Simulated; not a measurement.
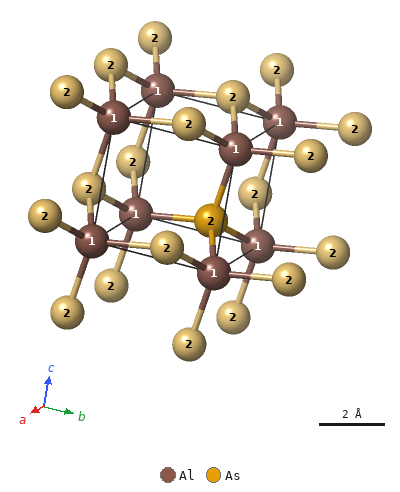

The structure as given in the input (ball-and-stick view of the reduced cell, seen slightly off an axis; neighbours outside the cell are drawn fainter; atoms are numbered from 1 in the order of the input).

## AlAs: band-structure calculation

The run: band-structure calculation of AlAs (I-4m2, 2 atoms in the cell). Method and program: DFT, r2SCAN, plane waves, PAW, no spin polarisation.

The structure was built on a prototype by a generator. The geometry comes from this level: r2SCAN (a point of a series of strains). It belongs to a series of runs on one base structure; here: biaxial_xy strain +1.0%. Figures and captions count atoms from 1; the log counts them from 0 in places.

What the program printed
```
scf.n_extra_bands = 4 over 9 filled bands (N_el = 18.0): the run solves 13 bands
Engine: dft, x86_64-unknown-linux-gnu
Pseudopotentials: kind: paw
Pseudopotential: Al, paw, valence charge 3, recommended cutoff 500 eV (meta_gga), Al.paw
Pseudopotential: As, paw, valence charge 15, recommended cutoff 500 eV (meta_gga), As.paw
Functional definition: r2SCAN
  parameter k0 = 0.174
  parameter k1 = 0.065
  parameter a1 = 4.9479
  exchange = r2scan_x(k0 = k0, k1 = k1, a1 = a1)
  correlation = r2scan_c
Crystal: 2 atoms, lattice volume = 46.708 Å³
Basis set: ecut = 500 eV, 1235 PW (Γ), exchange–correlation on 120×120×120 points (64 copies of the dense FFT grid, shifted against one another)
Bands: 13, of which v1, the nominal top of the filled ones, is band 9 counted from 1 (8 counted from 0)
Symmetry: 8 space group operations
Space group: I-4m2 (ITA 119), of the structure as read, at distance tolerance 3.6e-5 Å
k-points: 59 of 512 (time reversal used)
Non-local potential: Al, projectors of the file, l = 0: 2, l = 1: 2, l = 2: 1
Non-local potential: As, projectors of the file, l = 0: 2, l = 1: 2, l = 2: 3, l = 3: 1
PAW form: soft (Blöchl's): semilocal exchange-correlation on the pseudo side does not see the compensation charge
PAW frozen core: Al, regenerated for the run's functional (the file was generated under x = pbe(κ = 0.804, μ = 0.2195149727645171), c = pbe(β = 0.06672455060314922))
PAW frozen core: As, regenerated for the run's functional (the file was generated under x = pbe(κ = 0.804, μ = 0.2195149727645171), c = pbe(β = 0.06672455060314922))
PAW one-centre angular grid: Al, 302 points (default); XC on 160 Gauss nodes
PAW one-centre angular grid: As, 590 points (default); XC on 160 Gauss nodes
Initial density: superposition of atomic densities (neutral atoms: chi_scale 0, normalization atom), corrected by the library's trained network
Initial wavefunctions: pseudopotential atomic-orbital guess
Functional: x = r2scan, c = r2scan; τ floored in thin density (d = 2e-4 eV/Å³)
SCF iter   1: F=—  HF=-5406.219276 eV  |F-HF|=—  |Δ(HF+E_count)|=         —  Δρ=3.11e-3  dr2=9.05e-3  dr2_τ=8.19e-3  ethr=1.77e-3  ⟨swp⟩=4.9  Hψ=3988  notcnv=0  defer=110
preconditioner: auto → none  [insulator: Δε(μ)=1.773 eV  Ē_g=10.441 eV  n_scr=14 (ndim 8)  ℏωp=15.4 eV  f_vac=0.008  ε∞_Penn≈3.2]
SCF iter   2: F=—  HF=-5406.238368 eV  |F-HF|=—  |Δ(HF+E_count)|=   1.91e-2  Δρ=1.48e-3  dr2=1.01e-3  dr2_τ=2.81e-5  ethr=5.03e-5  ⟨swp⟩=2.5  Hψ=1927  notcnv=0  defer=112
SCF iter   3: F=—  HF=-5406.238326 eV  |F-HF|=—  |Δ(HF+E_count)|=   4.13e-5  Δρ=7.01e-4  dr2=1.78e-4  dr2_τ=2.78e-6  ethr=5.62e-6  ⟨swp⟩=3.0  Hψ=1416  notcnv=0  defer=118
SCF iter   4: F=—  HF=-5406.238370 eV  |F-HF|=—  |Δ(HF+E_count)|=   4.37e-5  Δρ=1.11e-4  dr2=3.30e-6  dr2_τ=5.24e-8  ethr=9.90e-7  ⟨swp⟩=2.0  Hψ=1066  notcnv=0  defer=118
SCF iter   5: F=—  HF=-5406.238371 eV  |F-HF|=—  |Δ(HF+E_count)|=   9.44e-7  Δρ=1.72e-5  dr2=1.07e-7  dr2_τ=7.61e-10  ethr=1.83e-8  ⟨swp⟩=2.5  Hψ=1195  notcnv=0
SCF iter   6: F=-5406.238371 eV  HF=-5406.238371 eV  |F-HF|=9.44e-10  |Δ(HF+E_count)|=   7.10e-8  Δρ=3.44e-6  dr2=3.88e-9  dr2_τ=1.54e-10  ethr=5.56e-10  ⟨swp⟩=9.9  Hψ=5891  notcnv=0
SCF 1 converged in 6 iterations: F = -5406.238371 eV  dr2 = 3.88e-9
  greatest PAW one-centre occupation: 0.999 electrons in one spin orbital (limit 2), on the As atom at site 1 (counted from 0), in its partial waves of l = 2
```

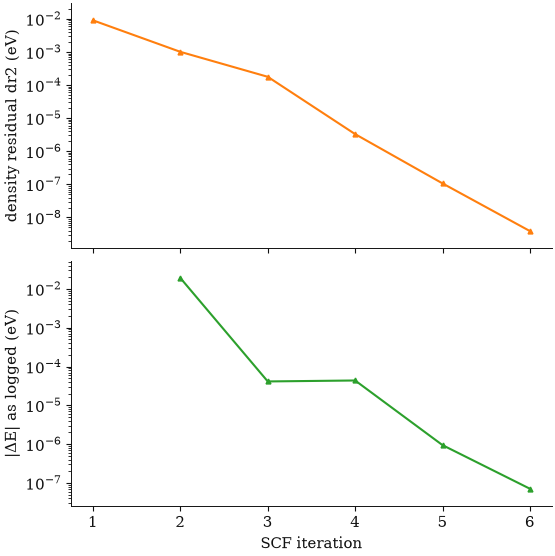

Convergence of the self-consistent field: density residual dr2 and size of the energy change against the SCF iteration. The residual falls at every step.

```
NSCF: frozen V_eff on 6 k-points
SCF converged after 6 iterations
Free energy (F): -5406.238371 eV
Harris-Foulkes:  -5406.238371 eV  (|F-HF|=9.44e-10)
Internal energy: -5406.238371 eV  (E = F + TS)
E sigma→0 (E₀):  -5406.238371 eV
Fermi energy:    5.872231 eV
--- Per-component energies (eV) ---
  E_band       = -282.295901
  E_kinetic    = 126.224819
  E_local      = -2138.449446  (includes V_loc(G=0)·N_el)
  E_nonlocal   = -660.272795
  E_hartree    = 1142.036200
  E_xc         = -110.935195
  E_vxc        = -115.294783  (∫ρ·V_xc dr)
  E_paw        = -2321.238220  (= ΣΔE_a)
  E_vpaw       = 215.880445  (= ΣTr[D̂ρ^β])
  E_aug_tail   = -0.000007  (compensation charges beyond the density's cutoff)
  E_vtau       = 5.541245  (kinetic-family band-sum trace: ∫τ·v_τ [+ j·A + Jᵃ·Aᵃ] dr)
  E_ewald      = -1442.086212
  E_core_change = -1.517516  (= ΣΔE_core)
  E_smearing   = -0.000000  (= −TS)
  E_closure    = 0.000000  (closes the sum)
  Σ components = -5406.238371   (vs F -5406.238371, Δ=0.00e0)
--- Forces (eV/Å), atoms counted from 1 ---
  atom   1  Al     0.00000000    -0.00000000    -0.00000000
  atom   2  As    -0.00000000     0.00000000    -0.00000000
  max |Σ_I F_I| component: 9.37e-17 eV/Å
--- Stress (GPa, compression-positive) ---
       -1.696741      -0.000000       0.000000
        0.000000      -1.696741       0.000000
       -0.000000       0.000000      -1.077346
  P = ⅓ Tr σ = -1.4903 GPa (-14.903 kbar)
--- Band table (eV; the first three rows and the last of 59) ---
  k-point 0: bands = ["-29.1250", "-29.1238", "-29.1238", "-29.1127", "-29.1113", "-6.3146", "5.8212", "5.8212", "5.8722", "8.2945", "10.4932", "10.5117", "10.5117"]
  k-point 1: bands = ["-29.1249", "-29.1237", "-29.1237", "-29.1127", "-29.1113", "-6.1604", "4.4566", "5.6571", "5.7008", "9.0106", "10.7827", "10.7953", "10.9273"]
  k-point 2: bands = ["-29.1247", "-29.1235", "-29.1233", "-29.1126", "-29.1112", "-5.7338", "2.4811", "5.3289", "5.3910", "8.8457", "11.1299", "11.1660", "12.7242"]
  k-point 58: bands = ["-29.1258", "-29.1218", "-29.1218", "-29.1119", "-29.1117", "-4.3279", "0.4509", "3.6152", "3.6152", "7.6480", "8.4572", "16.7770", "16.7770"]
```

File rho_z.tsv
```
# z_ang	rho[e/angstrom^3]
# format = dft-planar-average/11
# lattice	0.000000000	2.868165561	2.838924637
# lattice	2.868165561	0.000000000	2.838924637
# lattice	2.868165561	2.868165561	0.000000000
# sites	2
# site	13	0.000000000	0.000000000	0.000000000
# site	33	1.434082780	1.434082780	1.419462319
0.000000	2.124869e-1
0.135207	2.598758e-1
0.270413	3.334044e-1
0.405620	4.546318e-1
0.540826	6.422687e-1
0.676033	8.876066e-1
0.811240	1.133313e0
0.946446	1.286632e0
1.081653	1.274647e0
1.216860	1.098872e0
1.352066	8.348850e-1
1.487273	5.772741e-1
1.622479	3.842001e-1
1.757686	2.640655e-1
1.892893	1.967979e-1
2.028099	1.588867e-1
2.163306	1.348507e-1
2.298513	1.174841e-1
2.433719	1.045336e-1
2.568926	9.544781e-2
2.704132	8.974596e-2
2.839339	8.690977e-2
2.974546	8.649465e-2
3.109752	8.825423e-2
3.244959	9.235283e-2
3.380166	9.952235e-2
3.515372	1.108805e-1
3.650579	1.274508e-1
3.785785	1.497193e-1
3.920992	1.776673e-1
```

File v_z.tsv
```
# z_ang	v_es[eV]	v_tot[eV]
# format = dft-planar-average/11
# xc	r2scan
# density_cutoff_ev	2000
# datasets	Al=:simpson_from_first_knot:soft:shift=0	As=:simpson_from_first_knot:soft:shift=0
# lattice	0.000000000	2.868165561	2.838924637
# lattice	2.868165561	0.000000000	2.838924637
# lattice	2.868165561	2.868165561	0.000000000
# sites	2
# site	13	0.000000000	0.000000000	0.000000000
# site	33	1.434082780	1.434082780	1.419462319
0.000000	2.051852e0	-8.591969e0
0.135207	1.357051e0	-9.700851e0
0.270413	9.179984e-1	-1.045161e1
0.405620	8.484935e-1	-1.069618e1
0.540826	1.161146e0	-1.048007e1
0.676033	1.798108e0	-9.847687e0
0.811240	2.640962e0	-8.914593e0
0.946446	3.513649e0	-7.906806e0
1.081653	4.228431e0	-6.973364e0
1.216860	4.677138e0	-6.229774e0
1.352066	4.896807e0	-5.659015e0
1.487273	5.040210e0	-5.084381e0
1.622479	5.280690e0	-4.336028e0
1.757686	5.745374e0	-3.342249e0
1.892893	6.469063e0	-2.121075e0
2.028099	7.348104e0	-7.819762e-1
2.163306	8.162468e0	4.126431e-1
2.298513	8.703930e0	1.249744e0
2.433719	8.919899e0	1.691022e0
2.568926	8.885235e0	1.798084e0
2.704132	8.642792e0	1.635096e0
2.839339	8.184467e0	1.209775e0
2.974546	7.505093e0	5.978563e-1
3.109752	6.661432e0	-2.582186e-1
3.244959	5.783740e0	-1.469621e0
3.380166	5.006496e0	-2.766365e0
3.515372	4.388236e0	-3.955225e0
3.650579	3.896381e0	-5.079247e0
3.785785	3.414371e0	-6.167637e0
3.920992	2.797489e0	-7.347451e0
```

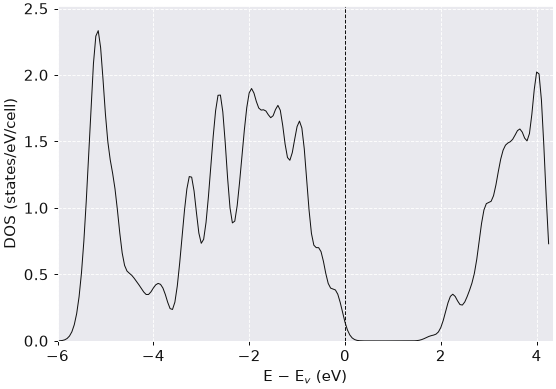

Density of states (the curve is built from the levels of the k mesh with Gaussians 0.3 eV wide, which also blur the band edges), with energies from the valence-band top. There is a gap of 1.78 eV on the k-point mesh. Small ripples come from the finite k-point mesh.

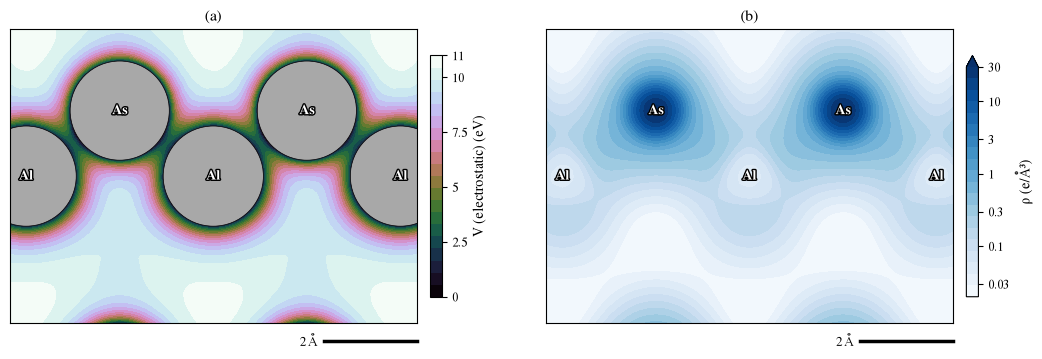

(a) electrostatic potential (local pseudopotential plus Hartree) felt by an electron; (b) valence pseudo-density on the (100) plane of the conventional cell. Grey discs, where drawn, cover atomic cores. Atoms in the plane: Al and As. Al–As (2.48 Å): ρ is about 0.47 e/Å³ halfway. Away from the nuclei the density in this plane falls to 0.02 e/Å³ at its lowest. Outside the cores the potential energy rises away from the atoms and is highest about 2.5 Å from the nearest atoms; outside the discs it spans about 10 eV, and its zero is arbitrary. In a PAW calculation such maps are meaningful between the atoms, not at the nuclei.

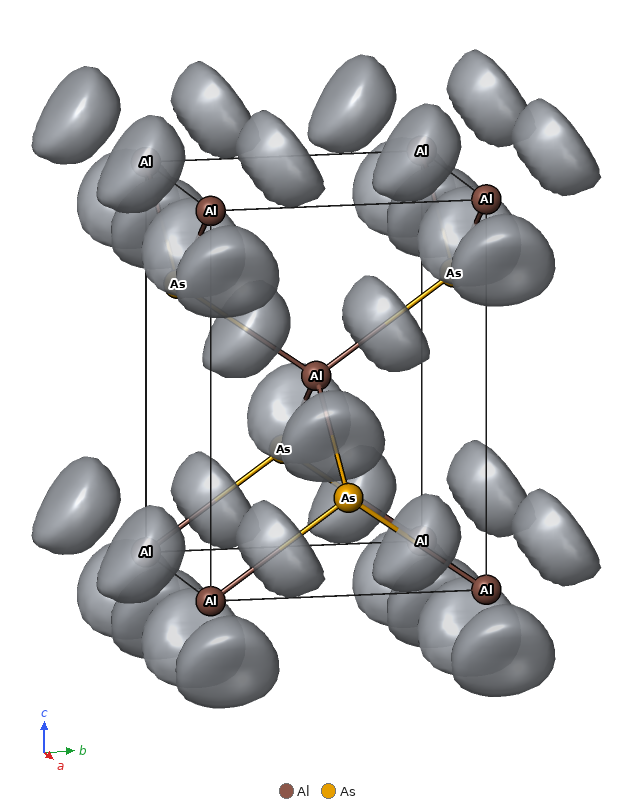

Isosurface of the ELF at 0.75 (grey), seen slightly off an axis. Core shells and regions of very low density are left out. Sticks mark near contacts. The outline is the cell set on symmetry axes. The ELF exceeds this value in eight regions between bonded Al–As atoms (shared pairs), counted in one cell of 4 atoms. Along the contacts the grid gives the following. Al–As (2.48 Å): the ELF peaks at about 0.95 between the atoms, as expected for localised, shared-pair bonding.

The run was set up as follows.

Input file
```yaml
crystal:
  lattice:
    - [0.0, 2.8681655609, 2.8389246371]
    - [2.8681655609, 0.0, 2.8389246371]
    - [2.8681655609, 2.8681655609, 0.0]
  atoms:
    - { symbol: Al, position: [0.0, 0.0, 0.0] }
    - { symbol: As, position: [0.25, 0.25, 0.25] }
kpoints:
  mp_grid: { grid: [8, 8, 8] }
  band_path:
    path:
      - [0.0, 0.0, 0.0]
      - [-0.5, -0.5, 0.0]
      - [-0.375, -0.375, 0.25]
      - [-0.375, 0.0, 0.375]
      - [0.0, 0.0, 0.5]
      - [-0.5, -0.25, 0.25]
    npoints: 1
hamiltonian:
  xc: r2scan
scf:
  occupations: { method: fixed }
  n_extra_bands: 4
output:
  forces: true
  stress: true
  eigenvalues: true
  write_density: true
  write_potential: true
  elf: true
  volumetric_format: npy
```

Launch command:
```bash
dft run input.yaml --threads 4 --pin off --max-ram 3686MiB --backend cpu --events-out ev --progress --plain --runs-dir out
```

Summary

| quantity | value |
| --- | --- |
| outcome | converged |
| space group (tolerance 0.01 Å) | I-4m2 (119) |
| electrons treated | 18 |
| free energy | −5406.2384 eV |
| Fermi energy | 5.872 eV |
| gap on the k-point mesh | 1.78 eV |
| pressure | −1.49 GPa |
| largest force (length of the vector) | under 0.001 eV/Å |
| hardware | 4 threads of an x86-64 CPU, shared host |
| wall time | 2.4 s (CPU time 7.6 s) |
| peak memory | 0.54 GiB |
